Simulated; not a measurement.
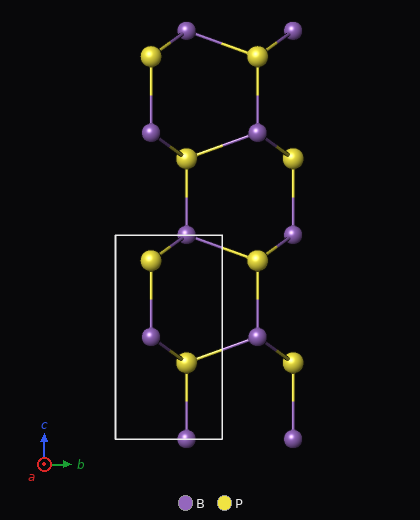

Projection along an edge of the hexagonal mesh, stacking direction c upwards. Every atom sits on one of the three columns of the mesh; call them A, B, C in the order in which they first turn up. The sequence starts with the first layer at or above the cell's origin.

BP: coordinates from a relaxation with DFT, PBEsol, plane waves, PAW; the starting structure was generated, so it need not be a known form of this composition.

Read off the stacking sequence over one period.

B(A) – P(A) – B(B) – P(B) (four layers in 5.27 Å).

Heights of the layers:

```tsv
layer	atoms (column)	height (Å)	to next (Å)
1	B(A)	0.00	1.97
2	P(A)	1.98	0.66
3	B(B)	2.64	1.97
4	P(B)	4.61	0.66
```

Timing: the PBEsol relaxation behind this (4 atoms in its input) took 4.3 s of wall time on 2 threads (processor not recorded). The program was a development build.
